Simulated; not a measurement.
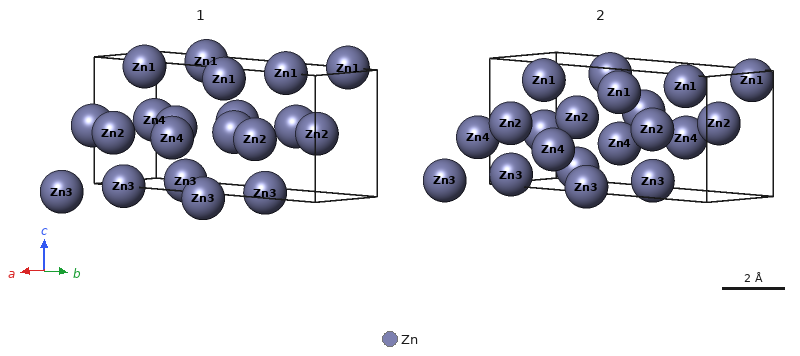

Two geometries of a crystal of Zn (built on the black phosphorus_64 type) (coarse preliminary run), drawn at one scale. One is the start of a relaxation, the other its converged end. The picture is a spheres-only view of the conventional cell (2 times the calculation's cell), repeated 2 × 1 × 1 with one cell outlined, seen from a free direction. Lengths and directions refer to the drawn axes.

All numbers below come from DFT PBEsol, scalar-relativistic, plane waves, PAW. Settings: plane-wave cutoff 420 eV; k-point mesh 6 × 6 × 4; occupations gaussian; smearing width 0.1 eV; no spin polarisation; cell and atoms relaxed; force threshold 0.04 eV/Å; at most 70 steps.

Which of the two is the end point?

Structure 1 is the relaxed one. Case: black phosphorus type (Cmce, No. 64). After 7 accepted moves (10 points after the start) the energy has fallen by 1333 meV per atom. The largest force component goes from 4.3 to 0.01 eV/Å. The pressure goes from 39.02 to −0.01 GPa. The line search rejected the trial steps at points 7, 8 of the run, counted from 0. The SCF was repeated once at an unchanged geometry on a basis and grid sized afresh for the cell, which shifted the energy by 0.3 meV per atom at most. The largest moves relative to the cell, 0.51 Å, are those of Zn1, Zn2, Zn3 and Zn4. Zn2 goes along [0 −1 −3]. The drawn cell changes as follows: a 3.115 → 2.906 Å (−6.7 %), b 9.882 → 10.062 Å (+1.8 %), c 4.122 → 4.157 Å (+0.8 %); the volume changes by −4.2 %. Some distances before and after: Zn1–Zn3 3.464 → 2.770 Å, Zn1–Zn2 3.207 → 2.534 Å, Zn1–Zn3 (another image) 2.074 → 2.672 Å, Zn1–Zn2 (another image) 2.041 → 2.537 Å. New near contacts form: Zn1–Zn2 (3.21 → 2.53 Å), Zn1–Zn3 (3.46 → 2.77 Å), Zn2–Zn4 (3.46 → 2.77 Å), Zn3–Zn4 (3.21 → 2.53 Å). Among the angles between lasting bonds that change: Zn2–Zn1–Zn2 99.5° → 69.9°, Zn2–Zn1–Zn3 103.4° → 90.0°. The space group (tolerance 0.01 Å) goes from Cmce (No. 64) to Fmmm (No. 69).

Limits of the set-up: the k-point mesh may be coarse for a cell with partly filled bands.

The PBEsol cell relaxation behind this (4 atoms in its input) took 36 s of wall time on one thread (processor not recorded). The program was a development build.
